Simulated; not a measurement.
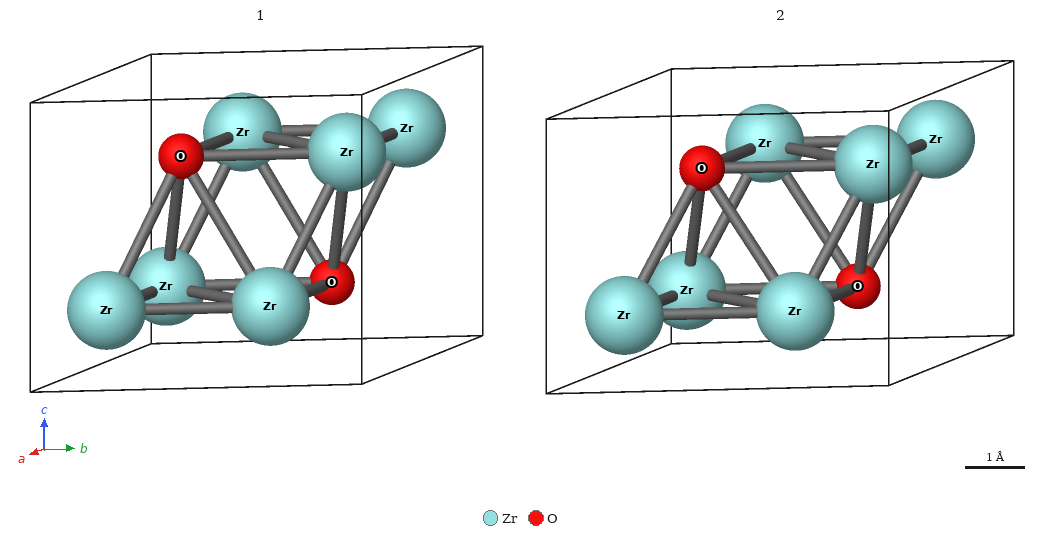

Two geometries of crystalline Zr3O (built on the Ni3Sn (D0 type) (coarse preliminary run), drawn at one scale. One is the start of a relaxation, the other its converged end. Style: ball-and-stick. Shown: the cell of the calculation, slightly off an axis.

The calculation used DFT r2SCAN, scalar-relativistic, plane waves, PAW. Set-up: plane-wave cutoff 500 eV; k-point mesh 3 × 3 × 4; occupations gaussian; smearing width 0.1 eV; no spin polarisation; cell and atoms relaxed; force threshold 0.04 eV/Å; at most 70 steps.

Which geometry has the lower energy?

Structure 1 is the relaxed one. Case: Ni3Sn (D0_19) type (P6_3/mmc, No. 194). The largest moves relative to the cell, 0.014 Å, are those of Zr atoms. O stays in place. Cell: a = b 5.931 → 5.741 Å (−3.2 %), c 4.760 → 5.017 Å (+5.4 %). Volume −1.3 %. Among the contacts that change: Zr–Zr 2.959 → 2.841 Å, O–Zr 2.965 → 2.870 Å, Zr–Zr 2.934 → 3.016 Å, Zr–Zr 2.971 → 2.900 Å. The space group stays P6_3/mmc (No. 194). Over 4 accepted moves (6 points after the start) the energy falls by 29.1 meV per atom. The largest force component goes from 0.71 to 0.01 eV/Å. The pressure goes from −0.91 to 0.03 GPa. The line search rejected the trial step at point 1 of the run, counted from 0. The SCF was repeated once at an unchanged geometry on a basis and grid sized afresh for the cell, which shifted the energy by less than 0.05 meV per atom at most. Cost: 95 s on 1 thread of Arm Neoverse V1 (shared host), peak memory 0.79 GiB.
